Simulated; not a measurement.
CrAgS2

Input file:

```
crystal:
  lattice:
    - [1.7707837465, 1.0223624727, 7.27162134]
    - [-1.7707837465, 1.0223624727, 7.27162134]
    - [0.0, -2.0447249454, 7.27162134]
  atoms:
    - { symbol: Cr, position: [0.5, 0.5, 0.5], spin: 2.93 }
    - { symbol: Ag, position: [0.0, 0.0, 0.0] }
    - { symbol: S, position: [0.1089764004, 0.1089764004, 0.1089764004] }
    - { symbol: S, position: [0.8910235996, 0.8910235996, 0.8910235996] }
basis:
  ecutwfc: 420
kpoints:
  mp_grid: { grid: [12, 12, 12] }
  band_path:
    path:
      - [[0.0, 0.0, 0.0], [0.5, 0.5, 0.5], [0.82015514, 0.17984486, 0.5]]
      - [[0.5, -0.17984486, 0.17984486], [0.5, 0.0, 0.0], [0.0, 0.0, 0.0], [0.33992243, -0.33992243, 0.0]]
      - [[0.66007757, 0.0, 0.33992243], [0.5, 0.0, 0.5], [0.0, 0.0, 0.0]]
    npoints: 14
hamiltonian:
  xc: pbe
scf:
  occupations: { method: gaussian, width: 0.02 }
  n_extra_bands: 10
output:
  forces: true
  stress: true
  eigenvalues: true
  populations: true
  dos: { projected: true, de: 0.02, nscf_kmesh: { grid: [18, 18, 18] } }
  bader: true
  write_density: true
  write_potential: true
  elf: true
  volumetric_format: npy
magnetization:
  spin_polarized: true
checkpoint:
  read: start.run
  write: ck
  compress: false
  write_wavefunctions: false
  write_every: 100000
```

Launched as:

```sh
dft run input.yaml --threads 1 --pin off --max-ram 2560MiB --backend cpu --events-out ev --progress --plain --runs-dir out
```

Below, planes, directions and counts refer to the conventional cell (a = 3.54 Å, b = 3.54 Å, c = 21.81 Å, α = 90.00°, β = 90.00°, γ = 120.00°).

Space group R-3m; a generated structure, not necessarily the stable one; spin-polarised.

Theory: DFT PBE, scalar-relativistic, plane waves, PAW.

What can the converged valence pseudo-density, electron localisation function and spin density tell about the bonding?

Ag–S (2.38 Å): the density is about 0.56 e/Å³ at the midpoint; the ELF peaks at about 0.90 in the valence shell of S, 0.8 Å from its nucleus, and is about 0.35 at the midpoint.
The spin density sits on Cr: +2.7 μB (×3) in one cell of 12 atoms: parallel moments, as they must be, since the calculation's own cell holds one magnetic site. The cell of the calculation (4 atoms) carries 3.0 μB of net spin moment.
Bader's partition of the density gives Cr +1.31, Ag +0.31 and S −0.81 e.

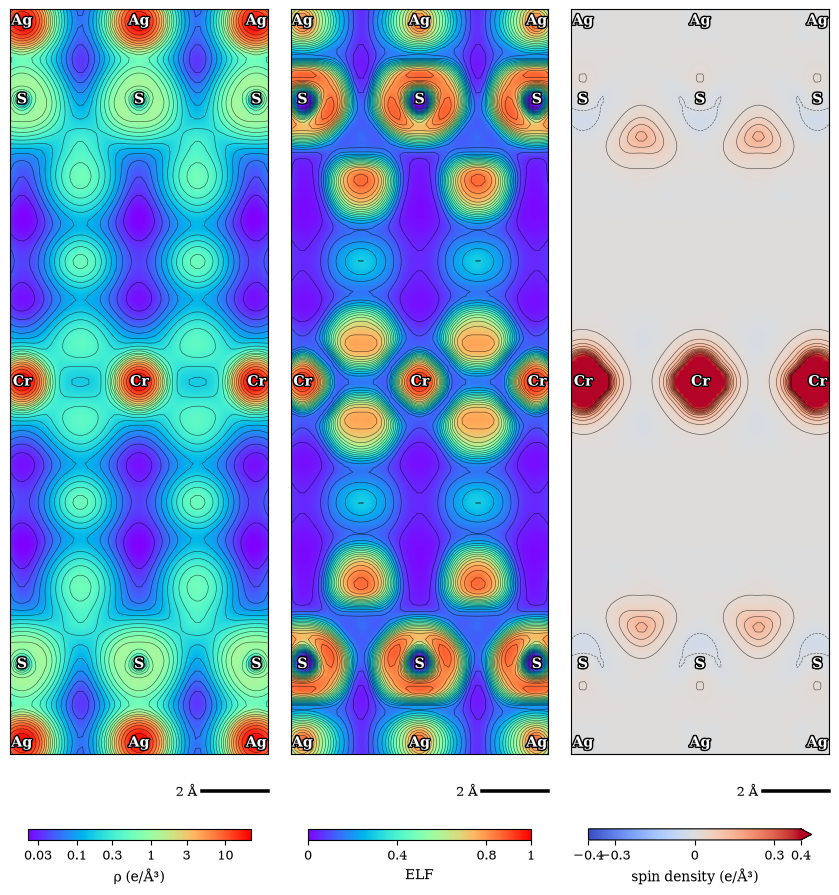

Computed valence pseudo-density, electron localisation function and spin density on the (100) plane of the conventional cell, in this order. 

In a PAW calculation such maps are meaningful between the atoms, not at the nuclei.

Timing: the run behind this (4 atoms in its input, 2 SCF iterations) took 3 min (wall time) on one thread of Arm Neoverse V1, with a peak memory of 1.4 GiB. The host was shared, so the time is rough. The program was a development build.
